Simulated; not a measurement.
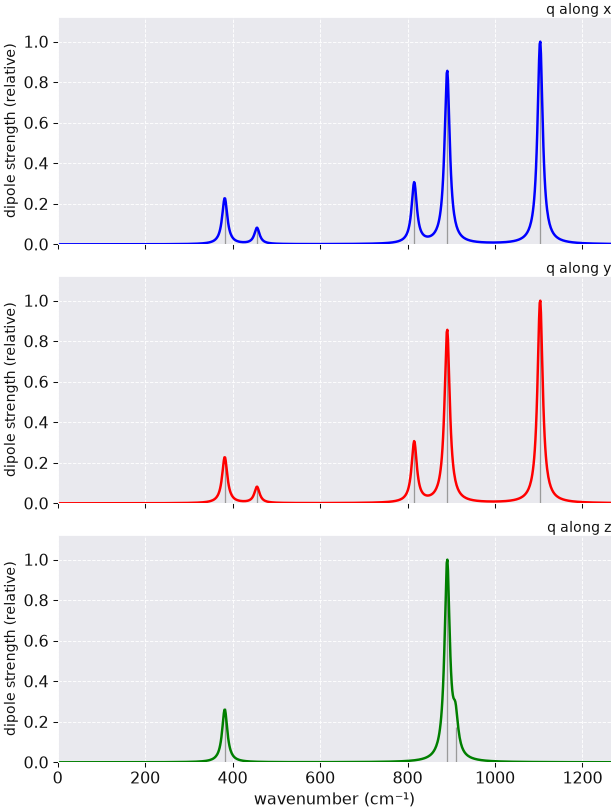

Method: optical phonons of an insulator on the approach to the zone centre along x, y and z with the field of polar modes, imaginary frequencies are negative; plane waves with PAW datasets. Level: PBE with D3(BJ), no spin polarisation.

- wave cutoff: 420 eV
- k mesh: 8×8×6
- occupations: fixed
- pressure: 0 GPa

Structure:
```xyz
3
Lattice="2.8259 0.0000 0.0000 0.0000 2.8259 0.0000 0.0000 0.0000 4.2162" Properties=species:S:1:pos:R:3 pbc="T T T"
Si    0.0000    0.0000    0.0000
O     0.0000    1.4129    0.8582
O     1.4129    0.0000    3.3580
```

Caption: Polar optical modes, transverse and longitudinal, for each direction of approach to the zone centre for SiO₂, space group P-4m2 (No. 115) (cell built by us, not taken from a database). Lines are broadened by Lorentzians of 14 cm⁻¹ full width; each panel is scaled to its strongest line.

Along x the polar lines lie at 382.1, 455.8, 815.3, 890.6, 1103.1 cm⁻¹; along y the polar lines lie at 382.1, 455.8, 815.3, 890.6, 1103.1 cm⁻¹; along z the polar lines lie at 382.1, 890.6, 909.7 cm⁻¹ (lines above 2 % of the strongest).

The PBE+D3(BJ) phonon run behind this took 49 s of wall time on one thread of AMD EPYC 7R43 (Zen 3), with a peak memory of 0.64 GiB. Command: `dft run input.yaml --threads 1 --pin off --max-ram 2560MiB --backend cpu --events-out ev --progress --plain --runs-dir out`. The host was shared, and the program was a development build.
